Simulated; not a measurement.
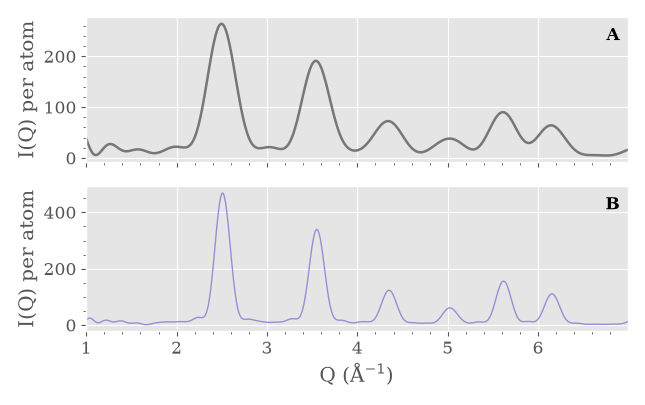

X-ray scattering of spheres cut from the crystal structure of Si (Pm-3m, a = 2.500 Å, b = 2.500 Å, c = 2.500 Å, α = 90.00°, β = 90.00°, γ = 90.00°), calculated atom by atom with the Debye equation (B = 0.5 Å², no relaxation of the surface). It is based on the geometry relaxed with the program, DFT, LDA (PW92), plane waves (420 eV) with PAW, scalar-relativistic; the starting structure was generated, so it need not be a known form of this composition.

The spheres are 20 and 36 Å across. Which curve is which?

curve A: 20 Å (257 atoms); curve B: 36 Å (1551 atoms). Peak widths go roughly as 2π/D, so the largest sphere has the sharpest peaks.

Index the main peaks of the largest sphere.

Q ≈ 2.51 Å⁻¹: 100; Q ≈ 3.55 Å⁻¹: 110; Q ≈ 4.35 Å⁻¹: 111; Q ≈ 5.02 Å⁻¹: 200; Q ≈ 5.62 Å⁻¹: 210; Q ≈ 6.15 Å⁻¹: 211.

Run time: the run behind this took 1.5 s of wall time on 2 threads (processor not recorded). The program was a development build.
